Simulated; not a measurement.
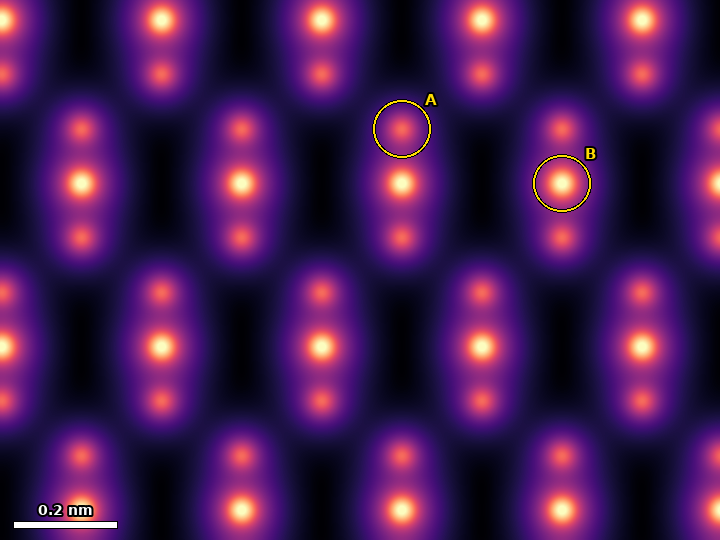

Map of the projected electrostatic potential of Ce (P6_3/mmc, No. 194) along [201]. Computed as the sum of neutral-atom potentials (tabulated electron scattering factors, B = 0.5 Å²) projected along the beam and smoothed by 0.25 Å; brighter is more positive. The display is stretched by a gamma of 0.6; percentages refer to the linear signal. Structure: the input geometry of an electronic-structure calculation (not necessarily at equilibrium); the starting structure was generated, so it need not be a known form of this composition.

```
Ce
1.0
     3.66690    0.00000    0.00000
    -1.83345    3.17563    0.00000
     0.00000    0.00000   11.79829
Ce
4
Direct
  0.00000 0.00000 0.00000
  0.00000 0.00000 0.50000
  0.33333 0.66667 0.25000
  0.66667 0.33333 0.75000
```

Q: Which atoms make up the marked columns?

A: Ce (1 Ce per 13.89 Å along the beam; about 50 % of the brightest peak). B: Ce (2 Ce per 13.89 Å along the beam; the brightest kind). Brightness is counted from the darkest point of the image.

Run time: the PBE+U single point behind this (4 atoms in its input) took 47 s of wall time on 4 threads (processor not recorded). The program was a development build.
